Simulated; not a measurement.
System: Cd₂SeS (ordered alloy on zincblende lattice), space group P-4m2 (No. 115), 4 atoms in the cell, relaxed with r2SCAN.

```cif
data_structure
_symmetry_space_group_name_H-M 'P 1'
_symmetry_Int_Tables_number 1
_cell_length_a 4.2477
_cell_length_b 4.2477
_cell_length_c 6.0011
_cell_angle_alpha 90.000
_cell_angle_beta 90.000
_cell_angle_gamma 90.000
_cell_volume 108.28
loop_
_atom_site_label
_atom_site_type_symbol
_atom_site_fract_x
_atom_site_fract_y
_atom_site_fract_z
_atom_site_occupancy
S1 S 0.00000 0.00000 0.00000 1
Cd1 Cd 0.00000 0.50000 0.76197 1
Se1 Se 0.50000 0.50000 0.50000 1
Cd2 Cd 0.50000 0.00000 0.23803 1
```

Level of theory: PBE, built-in PAW set, no spin polarisation, no spin-orbit coupling, 6×6×4 k mesh, 420 eV cutoff, Fermi-Dirac smearing of 0.02 eV.

What does the calculation give for the electronic structure? The path is Γ–X–M–Γ–Z–R–A–Z|X–R|M–A.

The material is gapped. The gap along this path is 0.77 eV and direct: both edges lie at Γ. Two bands meet at the valence-band top at Γ: it is doubly degenerate (spin aside). The next level lies only 0.04 eV lower. The direct gaps are 4.07 eV at Z, 3.00 eV at R and 4.80 eV at M. Within the window shown, the tallest peak of the filled states lies 1.4 eV under the valence-band top, at about 4.6 states per eV and cell.

Spin-orbit coupling is left out, which matters for Se. LDA, GGA and most meta-GGA functionals understate gaps. The cell was built by a generator and needn't be a form met in nature.

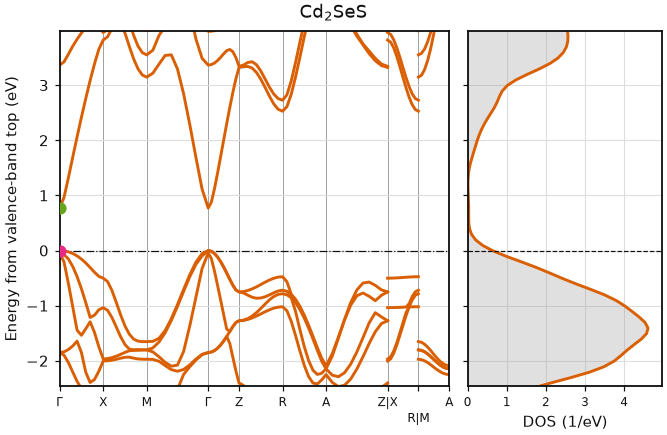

Band structure and density of states. Energies are counted from the top of the valence band. The DOS curve is built from the levels of the k mesh with Gaussians 0.55 eV wide, which also blur the band edges; ripples of that width can come from the mesh.

The PBE band structure behind this (4 atoms in its input) took 14 s on 2 threads of Arm Neoverse V1. The command was `dft run input.yaml --threads 2 --pin off --max-ram 2211MiB --backend cpu --events-out ev --progress --plain --runs-dir out`. The host was shared, and the program was a development build.
